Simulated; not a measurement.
## Mending a geometry relaxation on Sb

System: Sb (P6₃/mmc, 2 atoms in the cell).
Method of the first run: DFT, LDA, plane waves, PAW.

Text and figures count atoms from 1; the logs count them from 0 in places.

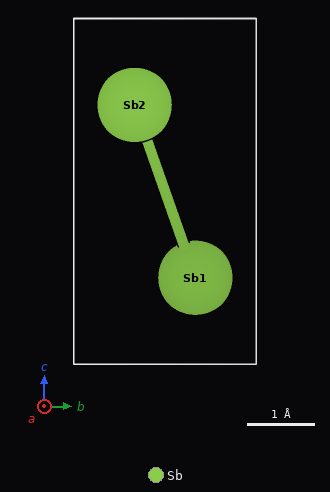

Figure 1. The structure as given in the input (ball-and-stick view of the cell of the calculation, along the a axis; atoms are numbered from 1 in the order of the input). An atom can appear more than once, as a periodic image. Near neighbours in the periodic cell (some may lie outside the picture): Sb has 12 Sb at 3.17 to 3.18 Å.

The input, the first run:
```yaml
crystal:
  lattice:
    - [3.1667352424, 0.0, 0.0]
    - [-1.5833676212, 2.7424731669, 0.0]
    - [0.0, 0.0, 5.2033119504]
  atoms:
    - { symbol: Sb, position: [0.3333333333, 0.6666666667, 0.25] }
    - { symbol: Sb, position: [0.6666666667, 0.3333333333, 0.75] }
kpoints:
  mp_grid: { grid: [14, 14, 8] }
scf:
  occupations: { method: fermi_dirac, width: 0.3 }
  n_extra_bands: 0
  max_iter: 80
hamiltonian:
  xc: lda
  pseudopotentials: { kind: paw }
output:
  forces: true
  stress: true
relax:
  f_tol: 0.005
  max_steps: 30
  cell: { stress_tol: 0.06, fix: [volume] }
```

Launched with:
```bash
dft run input.yaml --threads 1 --pin off --max-ram 2048MiB --backend cpu --events-out ev --progress --plain --runs-dir out
```

Hardware: 1 thread of AMD EPYC (Zen 5), 32 GiB of memory available, shared host.

Output (the first run):
```
Error: inconsistent input (scf.n_extra_bands, scf.occupations.method): n_bands = 15 leaves no empty band above the 15 bands per channel that the deck's 30 electrons occupy, and the occupations search for the Fermi level (a smearing at a finite width, or tetrahedra): a level found among occupied bands alone can fill a metal as an insulator; raise scf.n_extra_bands until at least 16 bands are solved (omitted, it auto-derives to 20) (see scf.n_extra_bands in the input reference)
```

Q: What should be changed in this input?

A: This input holds a deliberate fault: too few bands (`scf.n_extra_bands` and `scf.occupations`). Smearing needs empty bands above the Fermi level. The program refused the input: “inconsistent input (scf.n_extra_bands, scf.occupations.method): n_bands = 15 leaves no empty band above the 15 bands per channel that the deck's 30 electrons occupy, and the occupations search for the Fermi level (a smearing at a finite width, or tetrahedra): a level found among occupied bands alone can fill a metal as an insulator …”

A run of the same system that converges differs from this input as follows (lines with − go, lines with + come):
```diff
-  occupations: { method: fermi_dirac, width: 0.3 }
-  n_extra_bands: 0
-  max_iter: 80
+  occupations: { method: fermi_dirac, width: 0.05 }
```

Output, shortened to warnings, some set-up lines, iterations and results (the second run):
```
Basis set: ecut = 420 eV, 893 PW (Γ)
Symmetry: 24 space group operations
k-points: 120 of 1568
Initial density: superposition of atomic densities (neutral atoms: chi_scale 0, normalization atom), corrected by the library's trained network
[...]
SCF iter   1: F=—  HF=-12670.947283 eV  |F-HF|=—  |Δ(HF+E_count)|=         —  Δρ=8.15e-3  dr2=1.18e-2  ethr=1.77e-3  ⟨swp⟩=6.1  Hψ=11414  notcnv=0
SCF iter   2: F=—  HF=-12670.942989 eV  |F-HF|=—  |Δ(HF+E_count)|=   4.29e-3  Δρ=4.52e-3  dr2=3.96e-3  ethr=3.93e-5  ⟨swp⟩=1.3  Hψ=3301  notcnv=0
SCF iter   3: F=—  HF=-12670.941644 eV  |F-HF|=—  |Δ(HF+E_count)|=   1.34e-3  Δρ=5.33e-4  dr2=1.68e-4  ethr=1.32e-5  ⟨swp⟩=2.0  Hψ=3478  notcnv=0
SCF iter   4: F=—  HF=-12670.941594 eV  |F-HF|=—  |Δ(HF+E_count)|=   5.06e-5  Δρ=1.88e-4  dr2=8.73e-6  ethr=5.59e-7  ⟨swp⟩=2.0  Hψ=3969  notcnv=0
SCF iter   5: F=—  HF=-12670.941592 eV  |F-HF|=—  |Δ(HF+E_count)|=   1.88e-6  Δρ=8.81e-5  dr2=2.50e-6  ethr=2.91e-8  ⟨swp⟩=2.0  Hψ=4043  notcnv=0
[... 5 lines ...]
SCF iter   3: F=—  HF=-12670.941591 eV  |F-HF|=—  |Δ(HF+E_count)|=   8.60e-9  Δρ=2.01e-6  dr2=2.38e-9  ethr=1.18e-10  ⟨swp⟩=2.8  Hψ=4125  notcnv=0
SCF iter   4: F=—  HF=-12670.941591 eV  |F-HF|=—  |Δ(HF+E_count)|=  4.66e-10  Δρ=2.43e-7  dr2=3.57e-11  ethr=7.95e-12  ⟨swp⟩=2.1  Hψ=2624  notcnv=0
SCF iter   5: F=-12670.941591 eV  HF=-12670.941591 eV  |F-HF|=7.28e-12  |Δ(HF+E_count)|=  1.82e-11  Δρ=1.26e-7  dr2=4.97e-12  ethr=1.00e-12  ⟨swp⟩=6.0  Hψ=9185  notcnv=0
SCF 2 converged in 5 iterations: F = -12670.941591 eV  dr2 = 4.97e-12
relax step   2: F+E_penalty+E_count = -12670.94159064 eV  Δ(F+E_penalty+E_count) = -2.243e-8 eV  max|allowed force component| = 5.320e-17 eV/Å  Δτ_max = 0.0000 Å  P = +12.148 …
basis re-selected at this cell: Δ(F+E_penalty+E_count) = -2.243e-8 eV, ΔP = +0.000 GPa vs the last step (what re-selecting the basis moved, of the pressure what is left beyond the Pulay correction that the steps carried, after the strain that the cell walked since its last selection, with what the …
SCF converged after 5 iterations
Free energy (F): -12670.941591 eV
Harris-Foulkes:  -12670.941591 eV  (|F-HF|=7.28e-12)
Internal energy: -12670.929343 eV  (E = F + TS)
E sigma→0 (E₀):  -12670.935467 eV
Entropy (-TS):   -0.012247 eV (-6.124 meV/atom)
Fermi energy:    14.449771 eV
--- Per-component energies (eV) ---
  E_band       = -211.114902
  E_kinetic    = 422.790312
  E_local      = -2592.974898  (includes V_loc(G=0)·N_el)
  E_nonlocal   = 732.518834
  E_hartree    = 1207.182052
  E_xc         = -279.524876
  E_vxc        = -199.501808  (∫ρ·V_xc dr)
  E_paw        = -8852.092236  (= ΣΔE_a)
  E_vpaw       = -988.311589  (= ΣTr[D̂ρ^β])
  E_aug_tail   = -0.000004  (compensation charges beyond the density's cutoff)
  E_ewald      = -3309.946173
  E_core_change = 1.117647  (= ΣΔE_core)
  E_smearing   = -0.012247  (= −TS)
  E_closure    = -0.000000  (closes the sum)
  Σ components = -12670.941591   (vs F -12670.941591, Δ=0.00e0)
--- Forces (eV/Å), atoms counted from 1 ---
  atom   1  Sb     0.00000000    -0.00000000    -0.00000000
  atom   2  Sb    -0.00000000     0.00000000     0.00000000
  max |Σ_I F_I| component: 4.63e-18 eV/Å
--- Stress (GPa, compression-positive) ---
       12.136708       0.000000       0.000000
        0.000000      12.136708      -0.000000
       -0.000000      -0.000000      12.171048
  P = ⅓ Tr σ = 12.1482 GPa (121.482 kbar)
--- Relaxed structure (1 steps of the walk, 1 accepted, 1 SCFs on fresh bases) ---
  F+E_penalty+E_count = -12670.94159064 eV   max|allowed force component| = 5.320e-17 eV/Å   (the final SCF, on the basis selected at the relaxed cell)
  cell:  # Å, volume = 45.1891 Å³
    - [3.1667352423550406, 0.0, 0.0]
    - [-1.5833676211775203, 2.742473166938936, 0.0]
    - [0.0, 0.0, 5.2033119504]
  atoms:
    - { symbol: Sb, position: [0.3333333333333333, 0.6666666666666666, 0.25000000000000006] }
    - { symbol: Sb, position: [0.6666666666666666, 0.3333333333333333, 0.7500000000000001] }
```

The two runs side by side:

```tsv
quantity	the first run	the second run
outcome	refused	converged
free energy per atom (eV)	–	−6335.4708
pressure (GPa)	–	12.15
volume per atom (Å³)	–	22.59
largest force (eV/Å)	–	0.000
SCF iterations	–	11
irreducible k-points	–	120
```

Notes on the second run: The cell is under a pressure of 12.1 GPa at this level, so it is not at its volume of zero pressure.
